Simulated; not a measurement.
**TaSiRh: density, localisation and related maps**

```
Rh Si Ta
1.0
     6.46711    0.00000    0.00000
     0.00000    3.79648    0.00000
     0.00000    0.00000    7.38707
Rh Si Ta
4 4 4
Direct
  0.14560 0.25000 0.56170
  0.35440 0.75000 0.06170
  0.64560 0.25000 0.93830
  0.85440 0.75000 0.43830
  0.76930 0.25000 0.62840
  0.73070 0.75000 0.12840
  0.26930 0.25000 0.87160
  0.23070 0.75000 0.37160
  0.02570 0.25000 0.17350
  0.47430 0.75000 0.67350
  0.52570 0.25000 0.32650
  0.97430 0.75000 0.82650
```

Space group Pnma; built by placing these elements on a known structure type; not relaxed (largest force 0.3 eV/Å); computed pressure about −10 GPa in this cell; computed without spin polarisation.

All numbers below come from an electronic-structure code, DFT, PAW plane waves, r2SCAN.

In a PAW calculation such maps are meaningful between the atoms, not at the nuclei.

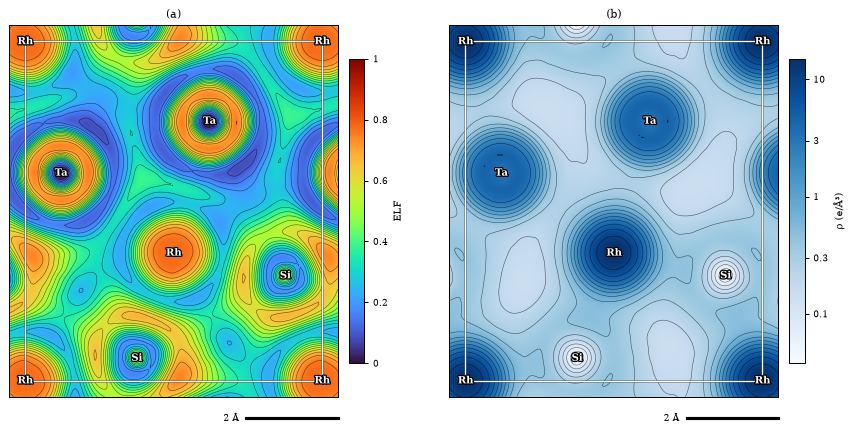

Figure 1. (a) ELF; (b) valence charge density (pseudo) on the (010) plane of the conventional cell.

**What do the fields say about this system?**

Atoms in the plane: Rh, Si and Ta. Si–Rh (2.43 Å): ρ is about 0.52 e/Å³ halfway; the ELF peaks at about 0.65 in the valence shell of Si, 0.9 Å from its nucleus, and is about 0.40 at the midpoint. Si–Rh (2.48 Å): ρ is about 0.47 e/Å³ halfway; the ELF peaks at about 0.65 in the valence shell of Si, 0.9 Å from its nucleus, and is about 0.40 at the midpoint. Between the atoms the lowest density in this plane is 0.14 e/Å³. The features right at Rh and Ta lie inside the PAW spheres, where the map follows smoothed inner orbitals and isn't to be read closely.

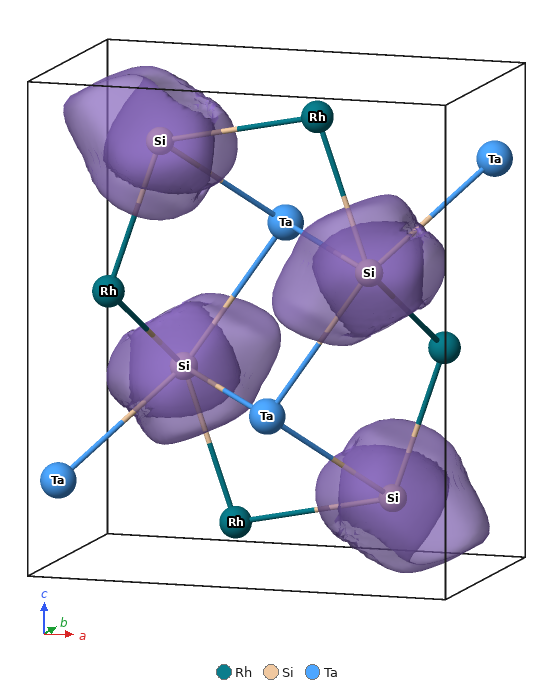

Figure 2. Isosurface of the ELF at 0.6 (purple), seen slightly off an axis. Only the valence region is drawn (cores and ρ < 0.01 e/Å³ removed). Sticks mark near contacts.

**Where are the electrons localised?**

At this value the surface marks out four regions wrapped around Si (the valence shell of each), counted in one cell of 12 atoms. Regions shared between cells count once. Profiles from the grid: Si–Rh (2.42 Å): the ELF peaks at about 0.65 in the valence shell of Si, 0.9 Å from its nucleus, and is about 0.40 at the midpoint. Ta–Si (2.71 Å): the ELF peaks at about 0.65 in the valence shell of Si, 0.9 Å from its nucleus, and is about 0.35 at the midpoint.

**Which way does charge flow, and how much by Bader's partition?**

Electrons move from Ta towards Rh. Bader charges: Rh −1.08, Si −0.23 and Ta +1.32 e.

**Does the calculation give a band gap?**

It has no gap at the Fermi level in this calculation.

Time and hardware: the run behind this (12 atoms in its input) took 5.9 min of wall time on one thread of Intel Xeon Platinum 8375C (Ice Lake). Command: `dft run input.yaml --threads 1 --pin off --max-ram 2560MiB --backend cpu --events-out ev --progress --plain --runs-dir out`. The host was shared, and the program was a development build.
